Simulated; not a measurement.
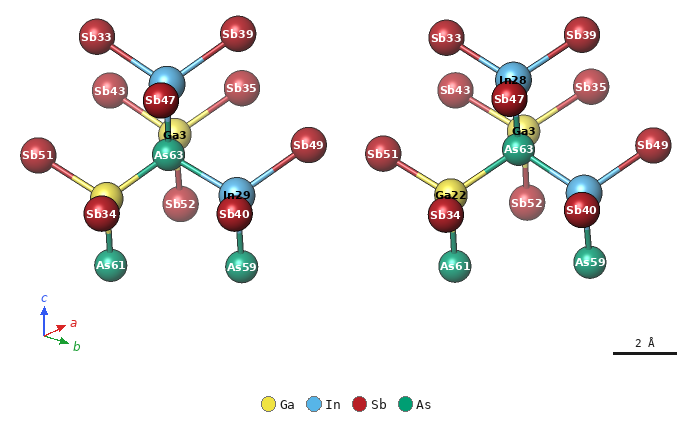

Two geometries of solid Ga$_{26}$In$_{6}$Sb$_{26}$As$_{6}$ (a generated structure, set up in P1), drawn at one scale. One is the start of a relaxation, the other its converged end. The picture is a ball-and-stick view of the atoms within 5.0 Å of the atom that moves most (axes of the cell of the calculation), seen from a free direction.

These are results of DFT, PBEsol, PAW, plane waves, not measurements. Set-up: plane-wave cutoff 420 eV; k-point mesh 1 × 1 × 1; mesh shifted by (0.25, 0.25, 0.25); no spin polarisation; cell relaxed at fixed shape; force threshold 0.03 eV/Å; at most 80 steps.

**Which one is relaxed?**

The left one is the relaxed one. After 5 geometry steps the energy has fallen by 44.9 meV per atom. Largest force component: 1.6 eV/Å at the start, 0.0053 eV/Å at the end. The pressure goes from 0.54 to 0.00 GPa. The largest move relative to the cell is that of As63, 0.24 Å roughly along [−2 0 −1]. Largest moves by element: As 0.24 Å, Ga 0.22 Å, In 0.19 Å, Sb 0.16 Å. The volume changes by −0.3 %, with a = b = c 12.217 → 12.206 Å (−0.1 %). Near-neighbour distances that change, for instance: Ga3–As63 2.646 → 2.458 Å, Ga22–As63 2.648 → 2.474 Å, Ga22–As61 2.672 → 2.508 Å, In28–Sb33 2.637 → 2.784 Å. Bond angles that change, for instance: Sb39–In28–As63 108.3° → 115.2°, Sb33–In28–Sb47 110.1° → 105.5°, Sb39–In28–Sb47 109.7° → 105.3°. The space group stays P1 (No. 1).

Cost: the run behind this (64 atoms in its input) took 7.8 s on one NVIDIA GB200 GPU, with 8 threads of Arm Neoverse V2. Command: `dft run in.yaml --threads 8 --pin off --max-ram 118750MiB --runs-dir r --events-out ev --progress --plain --backend cuda --devices 0, --max-vram 170GiB`. The host was shared, and the program was a development build.
